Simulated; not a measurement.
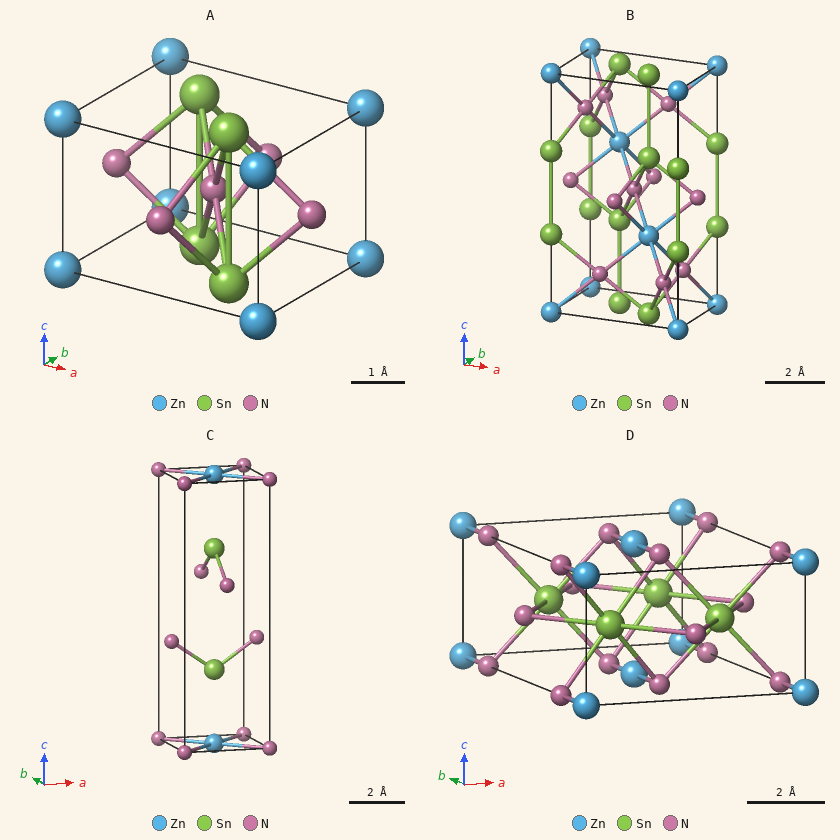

Four structures of ZnSn2N3, each relaxed to rest (conventional cells in solid outline, small ones repeated, each panel with its own scale). Method: DFT PBE, scalar-relativistic, plane waves, PAW, without spin polarisation.

Question: Give the type and space group of each panel.

Answer: A: CeCo₃B₂ type, P6/mmm; B: 18 atoms a cell on a rhombohedral (trigonal R) lattice, R-3m; C: 6 atoms a cell on a primitive tetragonal lattice, P-4m2; D: 12 atoms a cell on a base-centred orthorhombic lattice, Cmmm.

Question: Rank them by energy, lowest first.

Answer: B, then D (+43 meV/atom), A (+94 meV/atom) and C (+387 meV/atom), energies at zero smearing.

Question: Collect the results in a table.

Answer:
| panel | structure | E − E(lowest) (meV/atom) | volume (Å³/atom) | gap (eV) |
| --- | --- | --- | --- | --- |
| B | R-3m | 0 | 14.0 | metal |
| D | Cmmm | 43 | 15.6 | metal |
| A | P6/mmm | 94 | 14.6 | metal |
| C | P-4m2 | 387 | 17.8 | metal |

Some of these may be structure types tried for this composition rather than known phases, and the most stable form need not be among them. Gaps are taken on the k-mesh, the band path or extra points of each run.

Timing: 4 timed runs behind this (PBE cell relaxation; inputs of 6 atoms) needed 52 s to 2.5 min of wall time each, on one thread of Intel Xeon at 2.7 GHz. Launch command: `dft run input.yaml --threads 1 --pin off --max-ram 2560MiB --backend cpu --events-out ev --progress --plain --runs-dir out`. The hosts were shared with other jobs. The program was a development build.
